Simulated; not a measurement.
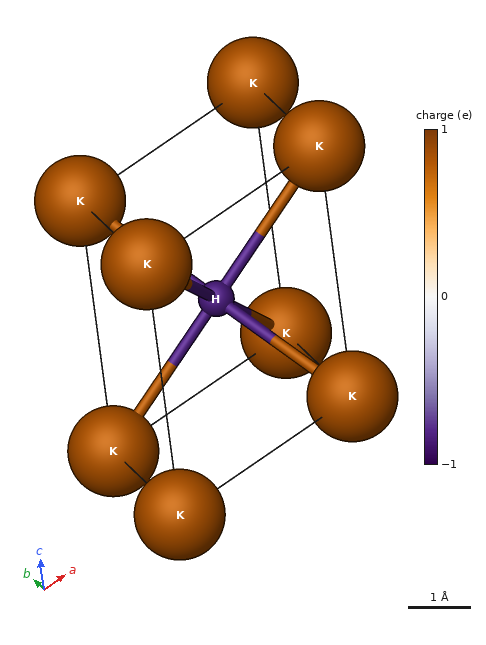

View slightly off an axis, drawn as a ball-and-stick model. Thin lines show the simulation cell, with boundary atoms drawn in all their periodic places. The atoms of this KH cell are coloured by their Bader charge.

Run with DFT, PAW plane waves, r2SCAN and these settings: a kinetic-energy cutoff of 500 eV, 8×8×8 k-mesh, Fermi-Dirac smearing of 0.1 eV, no spin polarisation.

Describe the charge distribution among the elements.

Most positive: K; most negative: H. Charges: about K +0.8 e; H -0.8 e. The transfer is large, as in an ionic solid.

Provenance: a generated cell, made by putting these elements into a known structure type (the compound may or may not exist in this form); not relaxed. An electronic-structure calculation with the program was run on it.

Cost: the run behind this (2 atoms in its input) needed 11 s of wall time on one thread of Intel Xeon Platinum 8375C (Ice Lake), with a peak memory of 0.53 GiB. The host was shared, so the time is rough. The program was a development build.
